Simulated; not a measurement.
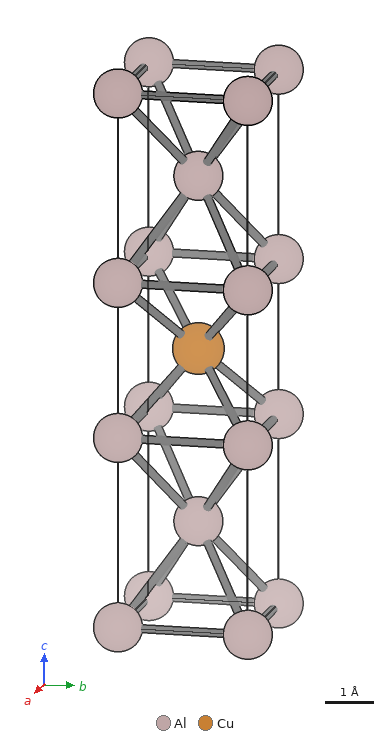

The figure gives a ball-and-stick picture of the atoms, viewed slightly off an axis. Thin lines show the conventional unit cell, with boundary atoms drawn in all their periodic places. Cell: a = 2.83 Å, b = 2.83 Å, c = 11.66 Å, α = 90.00°, β = 90.00°, γ = 90.00°.

Starting structure: a structure type filled with these elements by a generator (whether the compound takes this form wasn't checked). Earlier steps of the study, as a rule a relaxation of our own, may have changed the cell and positions, so they can lie some per cent off the listed ones. A calculation with the program used it as input.

What is this?

Answer. Formula: Al₅Cu. It takes space group P4/mmm (No. 123) on a primitive tetragonal lattice. With Z = 1, the cell contains 5 Al, 1 Cu. Cu is linked to eight Al and four Cu in a distorted cuboctahedral arrangement (about 2.6 Å to Al, 2.8 Å to Cu). Al takes three kinds of site: 2h with twelve Al in a cuboctahedral arrangement at about 2.8 to 2.9 Å; 1a with twelve Al in a cuboctahedral arrangement at about 2.8 Å; 2g with eight Al and four Cu in a distorted cuboctahedral arrangement (about 2.8 to 2.9 Å to Al, 2.6 Å to Cu). The bonds build a three-dimensional framework.

Results below were computed with DFT PBEsol, scalar-relativistic, plane waves, PAW; the settings were E_cut = 420 eV, a 14×14×4 sampling of the Brillouin zone, Gaussian smearing of 0.1 eV, no spin polarisation.

Is the electronic structure metallic or gapped?

Answer. No gap: in this calculation bands cross the Fermi level.

How are the electrons shared out in a Bader analysis?

Answer. Al -0.02 to +0.55 e; Cu -1.10 e.

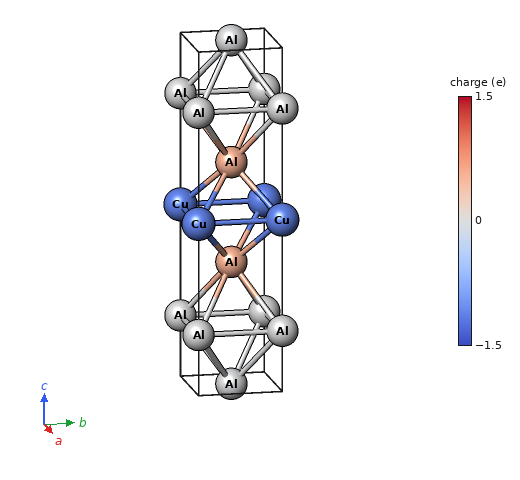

The atoms coloured by those charges. The run's cell of 6 atoms is drawn, so axes and origin can differ from the first picture.

Are forces and stress small enough to call this relaxed?

Answer. No. The largest force is 0.14 eV/Å, on Al. The pressure is -2.3 GPa, so the cell would contract.
